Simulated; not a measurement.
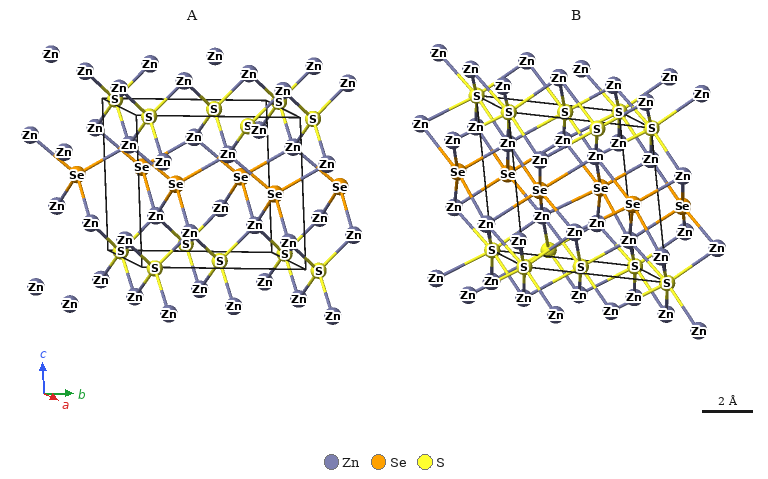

Two geometries of a crystal of Zn2SeS (built on the Ca2NCl-166 type type), drawn at one scale. One is the start of a relaxation, the other its converged end. Style: ball-and-stick. Shown: the cell of the calculation, reduced to other axes, slightly off an axis. Lengths and directions refer to the drawn axes.

Theory: DFT, PBEsol, plane waves, PAW. Settings: plane-wave cutoff 420 eV; k-point mesh 4 × 6 × 6; occupations fermi dirac; smearing width 0.05 eV; no spin polarisation; cell and atoms relaxed; force threshold 0.01 eV/Å; at most 120 steps.

Question: Which of the two is the end point?

Answer: Structure A is the relaxed one. Case: shaken. The energy falls by 148 meV per atom in 18 accepted moves (20 points after the start). The largest force component goes from 1.3 to 0.0027 eV/Å. The pressure goes from 3.21 to 0.00 GPa. The SCF was repeated twice at an unchanged geometry on a basis and grid sized afresh for the cell, which shifted the energy by 4.4 meV per atom at most. The largest move relative to the cell is that of a Zn atom, 0.73 Å roughly along [2 −1 0]. By element the largest moves are Zn 0.73 Å, Se 0.61 Å, S 0.58 Å. The drawn cell changes as follows: a 3.636 → 3.658 Å (+0.6 %), b 6.276 → 7.066 Å (+12.6 %), c 6.294 → 6.171 Å (−1.9 %), α 99.7° → 90.6°, β 106.3° → 107.2°, γ 90.1° → 87.9°; the volume changes by +12.2 %. Among the contacts that change: S–Zn 2.581 → 3.843 Å, Se–Zn 2.663 → 3.897 Å, S–Zn 2.700 → 3.843 Å, S–Zn 2.523 → 3.566 Å. Near contacts open: Se–Zn (2.50 → 3.51 Å), Se–Zn (2.66 → 3.90 Å), Se–Zn (2.68 → 3.90 Å), S–Zn (2.52 → 3.57 Å). Bond angles that change, for instance: Se–Zn–S 174.4° → 129.8°, Se–Zn–S 175.2° → 132.3°, Zn–S–Zn 171.9° → 129.2°. The space group (tolerance 0.01 Å) goes from P1 (No. 1) to C2 (No. 5). Cost: 11 min on 2 threads of Arm Neoverse V2, on a shared host, peak memory 0.81 GiB.
